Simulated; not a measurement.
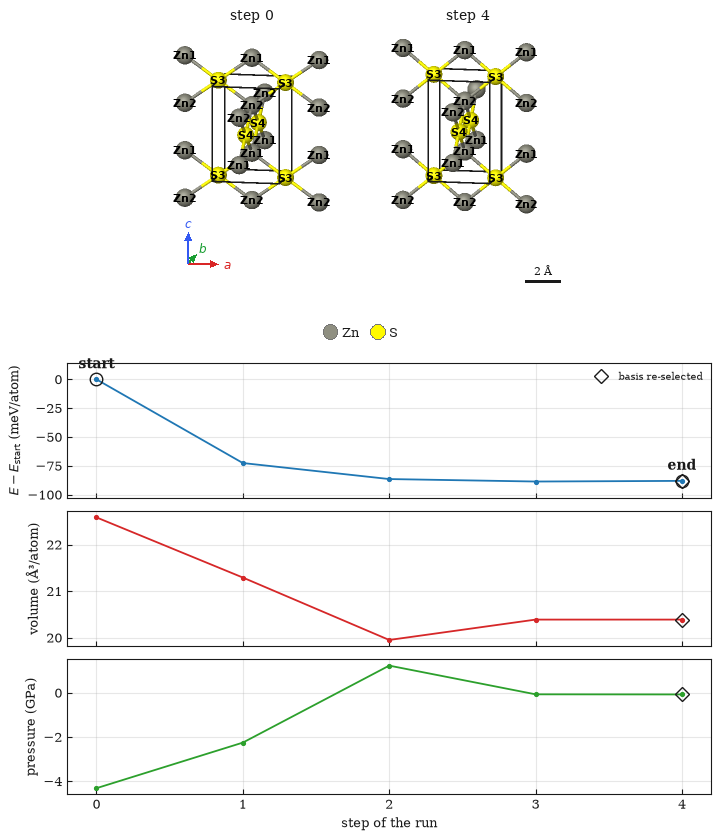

First and last geometry of a relaxation of crystalline ZnS (a generated structure, set up in P4_2/mmc) (coarse preliminary run), with the history of the run. A ball-and-stick model of the cell of the calculation, seen slightly off an axis.

Theory: DFT PBE, scalar-relativistic, plane waves, PAW.

The input:
```yaml
crystal:
  lattice:
    - [3.99756726, 0.0, 0.0]
    - [0.0, 3.99756726, 0.0]
    - [0.0, 0.0, 5.65341384]
  atoms:
    - { symbol: Zn, position: [0.5, 0.5, 0.25] }
    - { symbol: Zn, position: [0.5, 0.5, 0.75] }
    - { symbol: S, position: [0.0, 0.5, 0.0] }
    - { symbol: S, position: [0.5, 0.0, 0.5] }
basis:
  ecutwfc: 420
kpoints:
  mp_grid: { grid: [4, 4, 4] }
hamiltonian:
  xc: pbe
scf:
  occupations: { method: gaussian, width: 0.1 }
  lower_state_search: "off"
output:
  forces: true
  stress: true
  eigenvalues: true
relax:
  adjacent_minimum: "off"
  f_tol: 0.04
  max_steps: 70
  cell: { stress_tol: 0.4 }
```

Run as
```bash
dft run input.yaml --threads 1 --pin off --max-ram 2048MiB --backend cpu --events-out ev --progress --plain --runs-dir out
```

Question: Read the history and describe the run.

Answer: It converged. Over 3 accepted moves (4 points after the start) the energy falls by 88.0 meV per atom. All forces vanish by symmetry, so only the cell relaxes. Pressure: −4.31 GPa at the start and −0.07 GPa at the end. At 1 point the geometry stayed and the basis and grid were re-selected for the new cell (energy shift of 0.6 meV per atom at most each time). No atom moves by more than 0.005 Å relative to the cell. The volume changes by −9.7 %, with a = b 3.998 → 3.677 Å (−8.0 %), c 5.653 → 6.033 Å (+6.7 %). Among the contacts that change: Zn1–S3 2.448 → 2.378 Å. Bond angles that change, for instance: S3–Zn1–S3 109.5° → 101.3°, Zn1–S3–Zn1 109.5° → 101.3°, Zn1–S3–Zn2 70.5° → 78.7°. The space group stays P4_2/mmc (No. 131).

| step | E − E(0), meV/atom | pressure, GPa | volume, Å³/atom | note |
| --- | --- | --- | --- | --- |
| 0 | 0.00 | -4.31 | 22.586 |  |
| 1 | -72.50 | -2.25 | 21.294 |  |
| 2 | -86.38 | 1.23 | 19.952 |  |
| 3 | -88.53 | -0.07 | 20.390 |  |
| 4 | -87.96 | -0.07 | 20.390 | same geometry, new basis |

Limits of the set-up: the k-point mesh may be coarse for a cell with partly filled bands.

Run time: the PBE cell relaxation behind this (4 atoms in its input) needed 3.8 s of wall time on one thread of AMD EPYC 9R45 (Zen 5), with a peak memory of 0.43 GiB. The host was shared with other jobs. The program was a development build.
